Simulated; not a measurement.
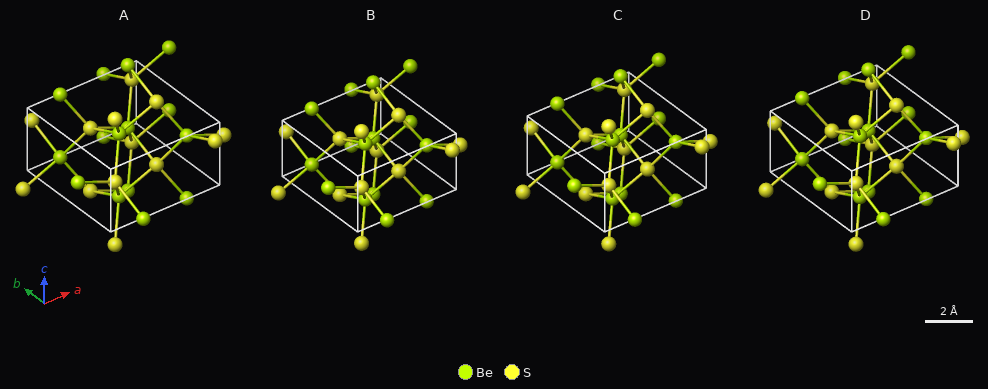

4 geometries from one relaxation of solid BeS (a generated structure, set up in P4_12_12) (coarse preliminary run), in shuffled order. Style: ball-and-stick. Shown: the cell of the calculation, from a free direction.

The calculation used an electronic-structure code, DFT PBE, scalar-relativistic, plane waves, PAW. Settings: plane-wave cutoff 420 eV; k-point mesh 4 × 4 × 6; occupations gaussian; smearing width 0.1 eV; no spin polarisation; cell and atoms relaxed; force threshold 0.04 eV/Å; at most 70 steps.

### Put them in the order of the run, from the start to the converged end.

B, C, D, A. They are steps 0, 1, 2, 7, at +503 meV per atom, +199 meV per atom, +26.8 meV per atom relative to the last. The largest moves relative to the cell, 0.025 Å, are those of S atoms. Largest moves by element: S 0.025 Å, Be 0.010 Å. Cell: a = b 5.380 → 5.944 Å (+10.5 %), c 2.937 → 3.296 Å (+12.2 %). Volume +37.0 %. Near-neighbour distances that change, for instance: S–S 2.937 → 3.296 Å, Be–S 1.964 → 2.197 Å, Be–S 1.915 → 2.113 Å. Bond angles that change, for instance: Be–S–Be 100.2° → 102.5°, S–Be–S 100.2° → 102.5°. The space group stays P4_12_12 (No. 92). After 5 accepted moves (7 points after the start) the energy has fallen by 503 meV per atom. The largest force component goes from 0.33 to 0.0067 eV/Å. Pressure: 51.92 GPa at the start and −0.03 GPa at the end. At 2 points the geometry stayed and the basis and grid were re-selected for the new cell (energy shift of 2.0 meV per atom at most each time).

Timing: the PBE cell relaxation behind this (8 atoms in its input) took 65 s (wall time) on one thread of Intel Xeon at 2.5 GHz (Skylake/Cascade Lake), with a peak memory of 0.38 GiB. The command was `dft run input.yaml --threads 1 --pin off --max-ram 2560MiB --backend cpu --events-out ev --progress --plain --runs-dir out`. The host was shared, and the program was a development build.
